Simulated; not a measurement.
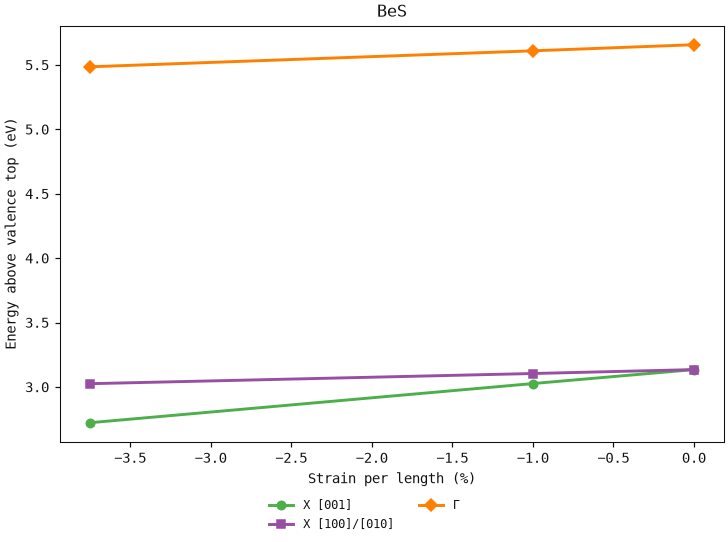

Lowest conduction level at each named k point, counted from the valence-band top at Γ.

System: zincblende BeS, space group F-43m (No. 216), 2 atoms in the primitive cell, relaxed with r2SCAN; unstrained, cubic a = 4.869 Å. The cell is strained along z with the other two lengths held; symmetry fixes the atoms. Points keep the names of the unstrained cell; those that the strain makes unlike carry their directions on the cubic axes x, y, z. PBE, built-in PAW set, no spin polarisation, no spin-orbit coupling, 10×10×10 k mesh, 420 eV cutoff, Fermi-Dirac smearing of 0.02 eV.

**How does the strain split the X points of the conduction band?**

Unstrained, the X points are equivalent. At −3.75 % the lowest conduction level is 2.72 eV at X [001] and 3.03 eV at X [100]/[010] above the valence top, a splitting of 0.30 eV, or 81 meV for each 1 % of strain on average.

The values:
```csv
strain,X [001] (eV),X [100]/[010] (eV),Γ (eV)
−3.75 %,2.72,3.03,5.49
−1 %,3.03,3.10,5.61
0 %,3.13,3.13,5.66
```

The strain splits the threefold valence top at Γ, and levels count from its highest part. LDA, GGA and most meta-GGA functionals understate gaps.

Run times: 3 timed runs behind this (PBE single point; inputs of 2 atoms) took 1.1 to 3.3 s of wall time each, on 2 to 4 threads (processor not recorded). Launch command of the longest: `dft run input.yaml --threads 2 --pin off --max-ram 2211MiB --backend cpu --events-out ev --progress --plain --runs-dir out`. The program was a development build.
